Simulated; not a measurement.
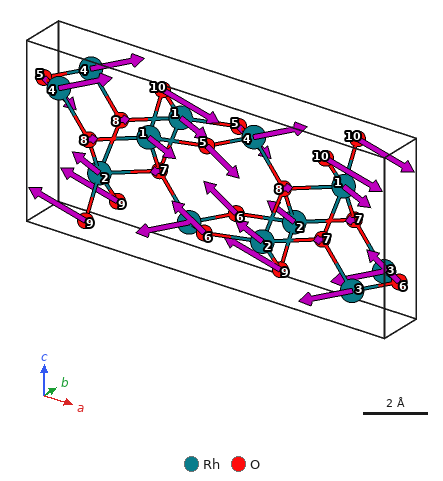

This is a relaxation of solid Rh$_{2}$O$_{3}$ (built on the Ga2O3-12 type type). The starting structure is drawn; purple arrows show the displacements (the part carried along by the change of the cell is left out), 3 times their true length.

The picture is a ball-and-stick view of the conventional cell (2 times the calculation's cell), seen slightly off an axis. Lengths and directions refer to the drawn axes.

Method: DFT, PBEsol, plane waves, PAW. Set-up: plane-wave cutoff 420 eV; k-point mesh 8 × 8 × 4; occupations fermi dirac; smearing width 0.03 eV; no spin polarisation; cell and atoms relaxed; force threshold 0.01 eV/Å; at most 120 steps.

Question: Describe the change and its energy.

Answer: After 16 accepted moves (21 points after the start) the energy has fallen by 287 meV per atom. Largest force component: 2.2 eV/Å at the start, 0.0017 eV/Å at the end. Pressure: 25.74 GPa at the start and 0.00 GPa at the end. The line search rejected the trial steps at points 8, 13 of the run, counted from 0. At 3 points the geometry stayed and the basis and grid were re-selected for the new cell (energy shift of 12.4 meV per atom at most each time). The largest moves relative to the cell, 0.71 Å, are those of O9 and O10. O10 goes along +a. By element the largest moves are O 0.71 Å, Rh 0.62 Å. Cell: a 12.293 → 12.214 Å (−0.6 %), b 3.051 → 3.010 Å (−1.3 %), c 5.823 → 6.375 Å (+9.5 %), β 103.8° → 116.1°. Volume −0.7 %. Among the contacts that change: Rh3–Rh4 4.354 → 2.816 Å, Rh3–O7 1.874 → 2.050 Å, Rh3–O6 1.846 → 1.971 Å, Rh3–O10 1.840 → 1.922 Å. Among the angles between lasting bonds that change: O8–Rh4–O9 119.4° → 179.2°, O5–Rh4–O8 106.0° → 87.9°, O5–Rh4–O9 107.0° → 91.5°. The space group stays C2/m (No. 12).

Run time: the PBEsol relaxation behind this (10 atoms in its input) took 2 min of wall time on 4 threads of Arm Neoverse V2, with a peak memory of 0.7 GiB. Command: `dft run input.yaml --threads 4 --pin off --max-ram 4608MiB --backend cpu --events-out ev --progress --plain --runs-dir out`. The host was shared, so the time is rough. The program was a development build.
